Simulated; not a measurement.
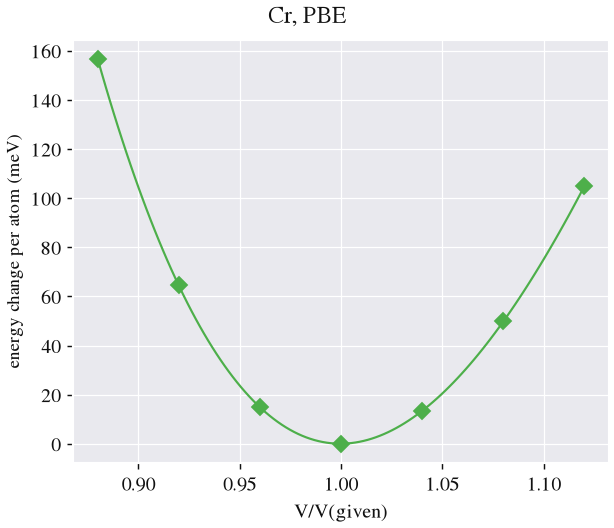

The figure shows the energy change per atom against V/V(given) for Cr, space group P6_3/mmc (No. 194).

Structure:
```xyz
4
Lattice="2.4972 0.0000 0.0000 -1.2486 2.1627 0.0000 0.0000 0.0000 8.8127" Properties=species:S:1:pos:R:3 pbc="T T T"
Cr    0.0000    0.0000    8.8127
Cr    0.0000    0.0000    4.4064
Cr    0.0000    1.4418    2.2032
Cr    1.2486    0.7209    6.6095
```

Calculation: plane-wave DFT, scalar-relativistic PAW made under PBE with cores redone for the functional, no dispersion; the given relaxed cell is scaled uniformly, energy at zero smearing counts from the unscaled cell, pressure at the given Fermi-Dirac smearing is positive in compression. Level: PBE, spin-polarised. The state reached is without moments.

wave cutoff 420 eV; smearing width 0.05 eV; k mesh 16×16×4.

V(given) is 11.90 Å³/atom.

From this curve and the settings, what does the calculation give for the pressure at the same points?

The pressure falls from 39.40 GPa at V/V(given) 0.88 to −21.15 GPa at 1.12, and changes sign near 1.00.

```csv
V/V(given),pressure (GPa)
0.88,39.40
0.92,23.50
0.96,10.56
1.00,0.02
1.04,-8.55
1.08,-15.51
1.12,-21.15
```

Caveats: search for a lower magnetic state is off.

Timing: 7 timed runs behind this (PBE equation of state; inputs of 4 atoms) took 54 to 84 s of wall time each (median 69 s), on one thread of Intel Xeon Platinum 8259CL (Skylake/Cascade Lake). Launch command: `dft run input.yaml --threads 1 --pin off --max-ram 3584MiB --backend cpu --events-out ev --progress --plain --runs-dir out`. The hosts were shared, and the program was a development build.
